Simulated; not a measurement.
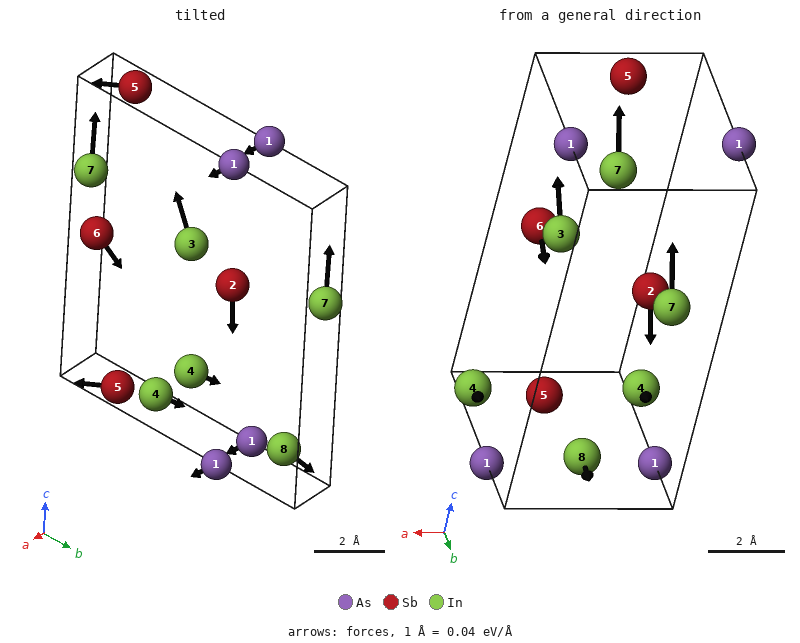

Shown here is a spheres-only view of the crystal, taken slightly off an axis and from a general direction. Lines trace the edges of the cell (the run's own, in a reduced setting). The arrows are the computed forces on the atoms.

System: In4Sb3As. Theory: DFT, HSE06, plane waves, PAW. Numerical settings: a 420 eV plane-wave basis, k-points about 0.45 Å⁻¹ apart, Fermi-Dirac smearing of 0.02 eV, no spin polarisation.

Is this an equilibrium geometry?

Answer. No. The atoms still feel forces of up to about 0.051 eV/Å, above a usual threshold of 0.01 to 0.03 eV/Å.

It derives from a structure type filled with these elements by a generator (whether the compound takes this form wasn't checked). Earlier steps of the study, as a rule a relaxation of our own, may have changed the cell and positions, so they can lie some per cent off the listed ones. A calculation with the program used it as input.

Cost: the HSE06 single point behind this (8 atoms in its input) needed 5.5 min of wall time on 4 threads of Arm Neoverse V2, with a peak memory of 5.6 GiB. The host was shared with other jobs. The program was a development build.
